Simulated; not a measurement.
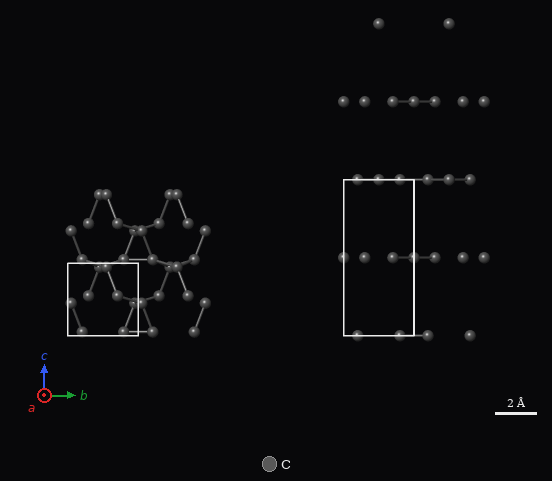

Two geometries of a crystal of C (a generated structure, set up in P-4n2) (coarse preliminary run), drawn at one scale. One is the start of a relaxation, the other its converged end. Style: ball-and-stick. Shown: the cell of the calculation, repeated 1 × 2 × 2 with one cell outlined, along the a axis.

The calculation used DFT PBE, scalar-relativistic, plane waves, PAW. Set-up: plane-wave cutoff 420 eV; k-point mesh 6 × 6 × 6; occupations gaussian; smearing width 0.1 eV; no spin polarisation; cell and atoms relaxed; force threshold 0.04 eV/Å; at most 70 steps.

Which of the two is the end point?

Answer. The right one is the relaxed one. The largest moves relative to the cell, 0.42 Å, are those of C atoms. The drawn cell changes as follows: a = b 3.461 → 3.446 Å (−0.4 %), c 3.549 → 7.653 Å (+115.6 %); the volume changes by +113.8 %. Some distances before and after: C–C 1.609 → 3.948 Å, C–C 1.885 → 3.948 Å, C–C 1.464 → 1.377 Å, C–C 1.503 → 1.462 Å. Near contacts open: C–C (1.61 → 3.95 Å). Among the angles between lasting bonds that change: C–C–C 111.5° → 135.0°, C–C–C 154.0° → 135.0°, C–C–C 86.7° → 90.0°. The space group (tolerance 0.01 Å) goes from P-4n2 (No. 118) to I4/mmm (No. 139). Over 28 accepted moves (33 points after the start) the energy falls by 1713 meV per atom. Largest force component: 0.27 eV/Å at the start, 0.025 eV/Å at the end. Pressure: 88.41 GPa at the start and 0.08 GPa at the end. At 5 points the geometry stayed and the basis and grid were re-selected for the new cell (energy shift of 186 meV per atom at most each time). Cost: 3.5 min on 1 thread of Arm Neoverse V1 (shared host), peak memory 0.35 GiB.
